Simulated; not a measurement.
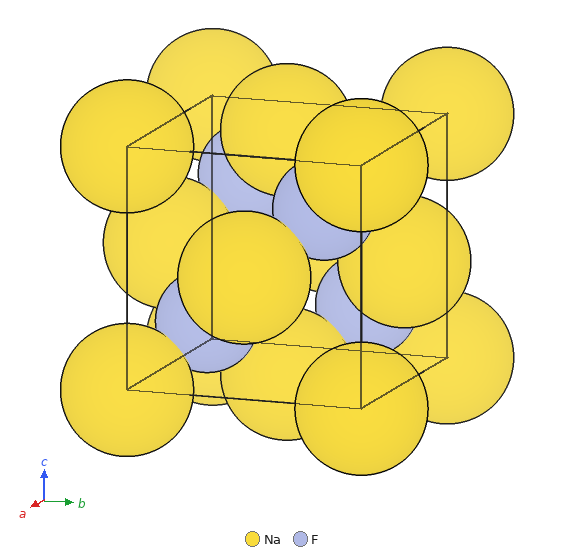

An orthographic space-filling view of the structure, slightly off an axis. The edges of the conventional unit cell are marked.

NaF, zinc blende (sphalerite type), space group F-43m (No. 216), a = 4.860 Å, b = 4.860 Å, c = 4.860 Å, α = 90.00°, β = 90.00°, γ = 90.00°. The initial geometry was a structure type filled with these elements by a generator (whether the compound takes this form wasn't checked). The cell was then strained or its atoms displaced on purpose. It was the input of a calculation with the program.

This one geometry was computed with an electronic-structure code (DFT, plane waves, PAW) at three levels of theory: r2SCAN, PBE and HSE06. It was relaxed with r2SCAN and then strained.

### Which level gives the highest pressure at this volume, and what does that say about its equilibrium volume?

Highest: PBE (8.4 GPa), which points to the largest equilibrium volume. Lowest, with the smallest volume: r2SCAN (6.1 GPa). Levels within 0.5 GPa of each other can't be told apart.

### How does the band gap change with the level of theory?

PBE: a gap of 6.06 eV, indirect, though the smallest direct gap is only 2 meV larger; r2SCAN: a gap of 6.68 eV, indirect, though the smallest direct gap is only 2 meV larger; HSE06: a gap of 8.14 eV, indirect, though the smallest direct gap is only 1 meV larger.

### Collect the results in a table.

| level | cutoff (eV) | k-mesh of the run's cell | gap (eV) | pressure (GPa) |
| --- | --- | --- | --- | --- |
| r2SCAN | 500 | 8×8×8 | 6.68 | 6.1 |
| PBE | 420 | 8×8×8 | 6.06 | 8.4 |
| HSE06 | 420 | 6×6×6 | 8.14 | 6.9 |

Gaps are taken on the k-mesh, the band path or extra points of each run.

Wall times with 2 atoms in the input: PBE single point, 1.5 s; r2SCAN single point, 2.2 s; HSE06 single point, 25 s. They ran on 2 threads (processor not recorded). Launch command: `dft run input.yaml --threads 2 --pin off --max-ram 2211MiB --backend cpu --events-out ev --progress --plain --runs-dir out`. Each time covers all that its run computed. The program was a development build.
